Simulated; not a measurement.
**Rh: 7 runs along one coordinate**

System: Rh (2 atoms in the cell).
Method: DFT, PBE, plane waves (420 eV) with PAW, scalar-relativistic, spin-polarised.

The 7 runs differ only in the geometry, by an even scaling of the cell at fixed fractional positions.

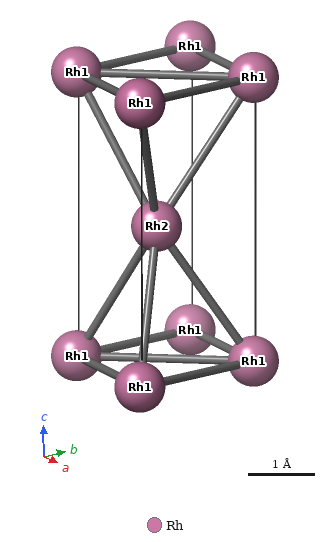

Figure 1. The structure of run 4 (ball-and-stick view of the cell of the calculation, seen slightly off an axis; atoms are numbered from 1 in the order of the input).

## Input of run 4
```yaml
crystal:
  lattice:
    - [-1.5047342632, 1.830945511, 1.3421377143]
    - [1.830945511, -1.5047342632, 1.3421377143]
    - [3.0590406637, 3.0590406637, -0.7446812166]
  atoms:
    - { symbol: Rh, position: [0.0416731412, 0.9583268588, 1.0], spin: 1.0 }
    - { symbol: Rh, position: [0.7083268588, 0.2916731412, 0.5], spin: 1.0 }
hamiltonian:
  xc: pbe
  pseudopotentials:
    kind: paw
    paw:
      Rh: "pseudopotentials/Rh.paw"
basis:
  ecutwfc: 420
  fft_grid_basis: typed
kpoints:
  mp_grid: { grid: [15, 15, 8], shift: [0, 0, 0] }
magnetization:
  spin_polarized: true
scf:
  occupations: { method: fermi_dirac, width: 0.05 }
  lower_state_search: "off"
output:
  stress: true
```

Command:
```bash
dft run input.yaml --threads 2 --pin off --max-ram 6144MiB --backend cpu --events-out ev --progress --plain --runs-dir out
```

Run 5 differs from it as follows:
```diff
-    - [-1.5047342632, 1.830945511, 1.3421377143]
-    - [1.830945511, -1.5047342632, 1.3421377143]
-    - [3.0590406637, 3.0590406637, -0.7446812166]
+    - [-1.524535669, 1.8550396623, 1.3597994465]
+    - [1.8550396623, -1.524535669, 1.3597994465]
+    - [3.0992958151, 3.0992958151, -0.7544807774]
```

## Results, with one run withheld

```tsv
run	volume per atom (Å³)	free energy per atom, from the lowest run given (meV)	pressure (GPa)
1	12.408	209.85	45.22
2	12.972	85.24	26.34
3	13.536	19.56	11.57
4	14.100	0.00	0.02
5	14.664	?	?
6	15.228	60.95	−15.99
7	15.792	127.19	−21.40
```

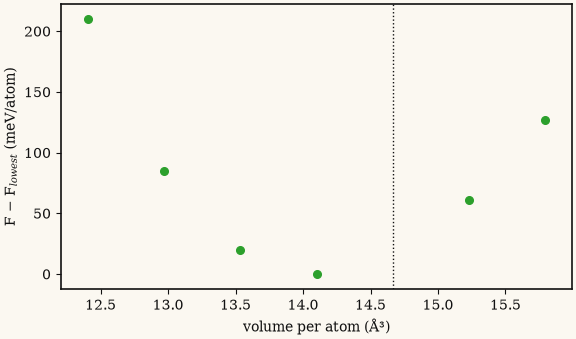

Figure 2. Free energy per atom of the runs given; the dotted line marks run 5.

Fit the runs given and predict run 5.

A cubic polynomial in V^(−2/3) (the Birch–Murnaghan form), fitted to the 6 runs given, misses them by at most 0.05 meV per atom. With x = V^(−2/3) − 0.17279 Å⁻², it reads F = 1.8764 + 2526.7 x + 8.6962e+05 x² + 2.9637e+06 x³ (meV per atom). At run 5 it gives 16.44 meV per atom, and the run itself gives 16.45. The slope of the fit gives a pressure −dF/dV of −8.98 GPa there, and the run prints −8.99 GPa. The fit has its minimum at 14.101 Å³ per atom, where V d²F/dV² gives 254 GPa. Cell shape and fractional positions are held, so this is the stiffness under even scaling; the relaxed bulk modulus wasn't computed.

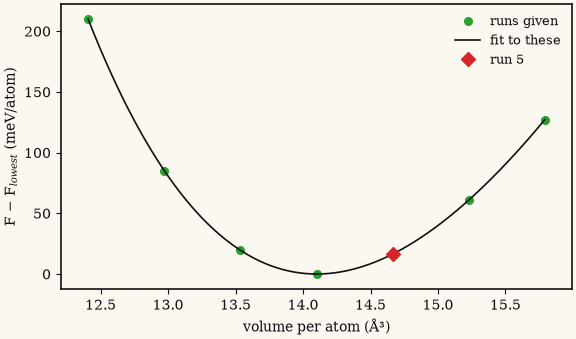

Figure 3. The fit and the withheld run.

## Output, shortened to warnings, some set-up lines, iterations and results (run 5)
```
WARN: the starting moments were not kept: the SCF closed with an absolute magnetisation of 3.0e-6 μB, where they sum to 2 μB in size (2 sites). That is at most 0.1 of that sum. Measured as dr2_m measures the in/out step, that magnetisation stands 2.8e-12 eV from none, at or under the dr2_threshold of 1.0e-7 eV: it is no larger than a step whose dr2_m would equal this threshold. The system may …
Basis set: ecut = 420 eV, 573 PW (Γ)
Symmetry: 4 space group operations
k-points: 488 of 1800
Initial density: superposition of atomic densities (chi_scale 0.1, normalization cell)
[...]
SCF iter   1: F=—  HF=-12806.500216 eV  |F-HF|=—  |Δ(HF+E_count)|=         —  Δρ=8.25e-2 (↑8.25e-2 ↓3.57e-2)  dr2=3.37e0  dr2_m=3.19e-1  M=1.052 μB ∫|m|=1.069 μB  β_m=0.30  …
SCF iter   2: F=—  HF=-12805.943469 eV  |F-HF|=—  |Δ(HF+E_count)|=   5.57e-1  Δρ=5.47e-2 (↑5.47e-2 ↓2.38e-2)  dr2=1.28e0  dr2_m=1.89e-1  M=0.968 μB ∫|m|=0.993 μB  β_m=0.30  …
SCF iter   3: F=—  HF=-12805.601379 eV  |F-HF|=—  |Δ(HF+E_count)|=   3.42e-1  Δρ=2.40e-2 (↑1.68e-2 ↓2.40e-2)  dr2=2.81e-2  dr2_m=9.71e-2  M=0.943 μB ∫|m|=0.971 μB  β_m=0.30  …
SCF iter   4: F=—  HF=-12805.634137 eV  |F-HF|=—  |Δ(HF+E_count)|=   3.28e-2  Δρ=1.67e-2 (↑1.67e-2 ↓1.64e-2)  dr2=2.44e-3  dr2_m=7.24e-2  M=0.850 μB ∫|m|=0.882 μB  β_m=0.30  …
SCF iter   5: F=—  HF=-12805.645798 eV  |F-HF|=—  |Δ(HF+E_count)|=   1.17e-2  Δρ=1.41e-2 (↑1.39e-2 ↓1.41e-2)  dr2=4.27e-5  dr2_m=5.25e-2  M=0.777 μB ∫|m|=0.811 μB  β_m=0.30  …
[... 10 lines ...]
SCF iter  16: F=—  HF=-12805.682202 eV  |F-HF|=—  |Δ(HF+E_count)|=   2.21e-6  Δρ=3.45e-5 (↑3.27e-5 ↓3.45e-5)  dr2=2.25e-8  dr2_m=2.68e-7  M=-0.002 μB ∫|m|=0.003 μB  β_m=0.89  …
SCF iter  17: F=-12805.682203 eV  HF=-12805.682203 eV  |F-HF|=3.55e-10  |Δ(HF+E_count)|=   3.05e-7  Δρ=3.97e-6 (↑2.07e-6 ↓3.97e-6)  dr2=1.48e-9  dr2_m=2.25e-9  M=0.000 μB …
SCF iter  18: F=-12805.682203 eV  HF=-12805.682203 eV  |F-HF|=0.00e0  |Δ(HF+E_count)|=   2.38e-9  Δρ=5.79e-7 (↑5.79e-7 ↓5.28e-7)  dr2=3.47e-11  dr2_m=4.87e-11  M=0.000 μB …
SCF iter  19: F=-12805.682203 eV  HF=-12805.682203 eV  |F-HF|=3.64e-12  |Δ(HF+E_count)|=  2.91e-11  Δρ=1.39e-7 (↑9.56e-8 ↓1.39e-7)  dr2=4.17e-12  dr2_m=4.76e-13  M=-0.000 μB …
SCF 1 converged in 19 iterations: F = -12805.682203 eV  dr2 = 4.17e-12
SCF converged after 19 iterations
Magnetization: -0.0000 μB (17.0000 up, 17.0000 down)
Absolute magnetization: 0.0000 μB (∫|ρ↑−ρ↓|, with the PAW one-centre terms)
Spin contamination: 0.0000 ħ² per cell (⟨S²⟩ above its minimum at these occupations)
Per-site moments (μB) at R_I (Å): [(-1.4008064752861037e-6, 1.128292428650185), (-1.4008064751123294e-6, 1.128292428650185)]
Free energy (F): -12805.682203 eV
Harris-Foulkes:  -12805.682203 eV  (|F-HF|=3.64e-12)
Internal energy: -12805.650740 eV  (E = F + TS)
E sigma→0 (E₀):  -12805.666471 eV
Entropy (-TS):   -0.031462 eV (-15.731 meV/atom)
Fermi energy:    20.684123 eV
--- Per-component energies (eV) ---
  E_band       = -222.905644
  E_kinetic    = 1143.115417
  E_local      = -3285.437427  (includes V_loc(G=0)·N_el)
  E_nonlocal   = 709.413886
  E_hartree    = 1153.651011
  E_xc         = -442.386926
  E_vxc        = -555.205337  (∫ρ·V_xc dr)
  E_paw        = -7173.740027  (= ΣΔE_a)
  E_vpaw       = -542.095945  (= ΣTr[D̂ρ^β])
  E_aug_tail   = 0.001757  (compensation charges beyond the density's cutoff)
  E_ewald      = -4910.268431
  E_smearing   = -0.031462  (= −TS)
  E_closure    = 0.000000  (closes the sum)
  Σ components = -12805.682203   (vs F -12805.682203, Δ=0.00e0)
--- Stress (GPa, compression-positive) ---
       -9.089728      -0.321890       0.088881
       -0.321890      -9.089728       0.088881
        0.088881       0.088881      -8.796179
  P = ⅓ Tr σ = -8.9919 GPa (-89.919 kbar)
```

Warnings of the run: some starting moments were not kept.

Run times: 7 timed runs behind this (PBE equation of state; inputs of 2 atoms) took 23 to 37 s of wall time each (median 27 s), on 2 threads of Arm Neoverse V2. The hosts were shared with other jobs. The program was a development build.
